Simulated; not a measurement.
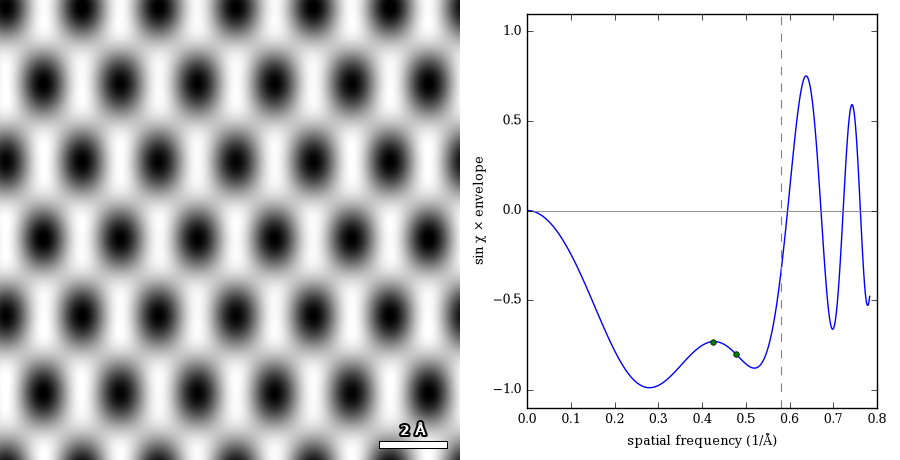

Phase-contrast TEM-like image of Pt (P6_3/mmc, No. 194) along [101]. Simulated in the weak-phase-object approximation with neutral-atom potentials: 300 kV, Cs = 0.60 mm, defocus −412 Å (negative is underfocus), defocus spread 30 Å, aperture 0.58 1/Å. Model: the input geometry of an electronic-structure calculation (not necessarily at equilibrium); the starting structure was generated, so it need not be a known form of this composition.

The plot gives the contrast transfer function, the aperture (dashed) and the crystal's spatial frequencies that carry visible contrast (dots).

Do the atom columns appear dark or bright, and why?

Dark. With positive Cs and underfocus sin χ is negative over the pass band, so the strongest columns (Pt) come out darker than the background.

What point resolution do these settings give, and which lattice spacings pass?

About 1.7 Å (0.66 |Cs|^(1/4) λ^(3/4) with λ = 0.0197 Å). The spacings that carry visible contrast are {100} at 2.35 Å, {101} at 2.10 Å. Columns 0.78 Å apart are closer than that and merge.

Timing: the calculation behind this (2 atoms in its input) needed 4.6 s of wall time on 2 threads of Intel Xeon Platinum 8375C (Ice Lake). Launch command: `dft run input.yaml --threads 2 --pin off --max-ram 5120MiB --backend cpu --events-out ev --progress --plain --runs-dir out`. The host was shared, so the time is rough. The program was a development build.
